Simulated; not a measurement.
System: EuS (slab).

```
CELL_PARAMETERS angstrom
4.23306 0.00000 0.00000
-2.11653 3.66594 0.00000
0.00000 0.00000 23.64070
ATOMIC_POSITIONS crystal
Eu 0.33333 0.66667 0.31725
S 0.66667 0.33333 0.39035
Eu 0.00000 0.00000 0.46345
S 0.33333 0.66667 0.53655
Eu 0.66667 0.33333 0.60965
S 0.00000 0.00000 0.68275
```

Built by placing these elements on a known structure type; not relaxed (largest force 1.2 eV/Å); Hubbard U of 6 eV on Eu f only; spin-polarised.

Level of theory: DFT PBE+U, scalar-relativistic, plane waves, PAW.

Q: Predict the valence pseudo-density, electron localisation function and spin density between the atoms.

A: Eu–S (2.99 Å): ρ is about 0.2 e/Å³ halfway; the ELF peaks at about 0.85 in the valence shell of S, 0.9 Å from its nucleus, and drops to about 0.10 between the two atoms: no localised pair shows between them.
The largest spin moments sit on Eu: +6.9 μB (×3) in one cell of 6 atoms, with smaller moments on S (up to −0.63 μB): parallel main moments (a ferromagnetic arrangement) in this solution. The cell of the calculation (6 atoms) carries 20.8 μB of net spin moment.

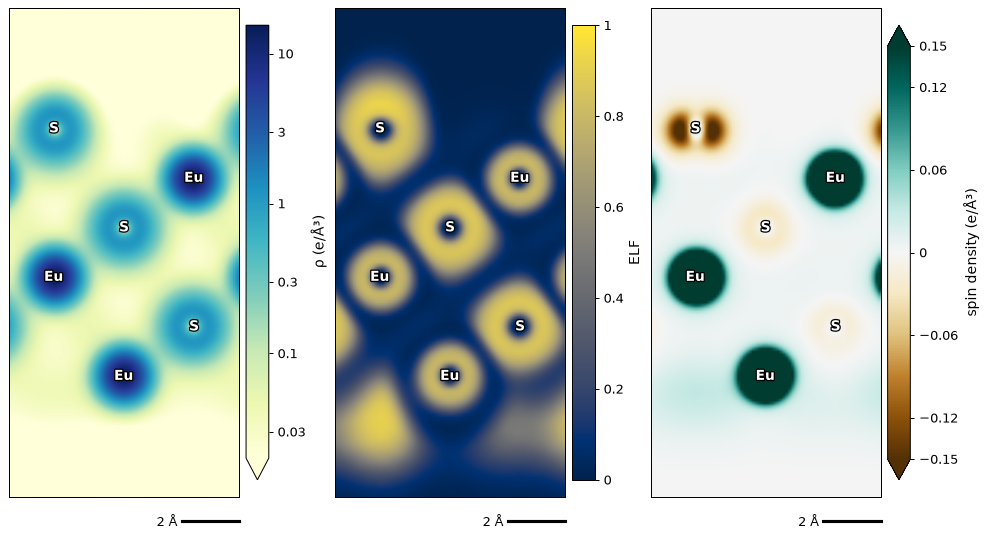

Computed valence pseudo-density, electron localisation function and spin density on the (110) plane of the calculation cell, a cut from vacuum to vacuum, in this order. 

The density is the valence pseudo-density of a PAW calculation; it isn't the true density close to the nuclei.

A run of the PBE+U single point behind this (6 atoms in its input) needed 6.1 min on 2 threads of Arm Neoverse V1, with a peak memory of 1.3 GiB. The command was `dft run input.yaml --threads 2 --pin off --max-ram 4096MiB --backend cpu --events-out ev --progress --plain --runs-dir out`. The host was shared with other jobs. The program was a development build.
